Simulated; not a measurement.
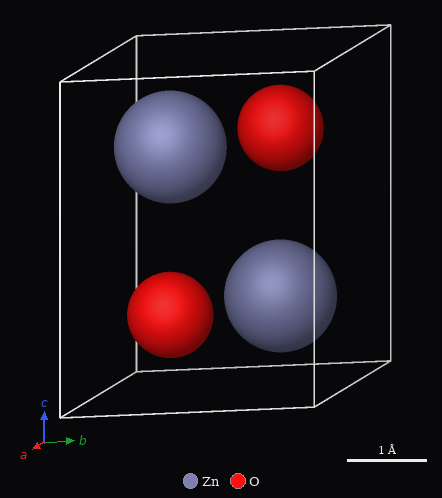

Shown here is a spheres-only view of the crystal, taken slightly off an axis. The conventional unit cell is drawn as a box.

ZnO, space group P6_3/mmc (No. 194), a = 3.307 Å, b = 3.307 Å, c = 4.334 Å, α = 90.00°, β = 90.00°, γ = 120.00°. Starting structure: a structure type filled with these elements by a generator (whether the compound takes this form wasn't checked). The cell was then strained or its atoms displaced on purpose. It was run through an electronic-structure code as a DFT input.

This one geometry was computed with an electronic-structure code (DFT, plane waves, PAW) at three levels of theory: HSE06, PBE and r2SCAN. It was relaxed with r2SCAN and then strained.

Q: Which level gives the highest pressure at this volume, and what does that say about its equilibrium volume?

A: Highest: PBE (26.4 GPa), which points to the largest equilibrium volume. Lowest, with the smallest volume: r2SCAN (19.4 GPa). Levels within 0.5 GPa of each other can't be told apart.

Q: How does the band gap change with the level of theory?

A: PBE: a gap of 1.29 eV, direct; r2SCAN: a gap of 1.73 eV, direct; HSE06: a gap of 3.08 eV, indirect.

Q: Collect the results in a table.

A:
| level | cutoff (eV) | k-mesh of the run's cell | gap (eV) | pressure (GPa) |
| --- | --- | --- | --- | --- |
| HSE06 | 420 | 6×6×4 | 3.08 | 20.9 |
| PBE | 420 | 12×12×6 | 1.29 | 26.4 |
| r2SCAN | 500 | 12×12×6 | 1.73 | 19.4 |

Gaps are taken on the k-mesh or band path of each run.

Wall-clock times with 4 atoms in the input: PBE single point, 1.5 s; r2SCAN single point, 3.4 s; HSE06 single point, 31 s. They ran on 4 threads of Arm Neoverse V1. Launch command: `dft run input.yaml --threads 4 --pin off --max-ram 3686MiB --backend cpu --events-out ev --progress --plain --runs-dir out`. This isn't a like-for-like benchmark. The hosts were shared with other jobs. The program was a development build.
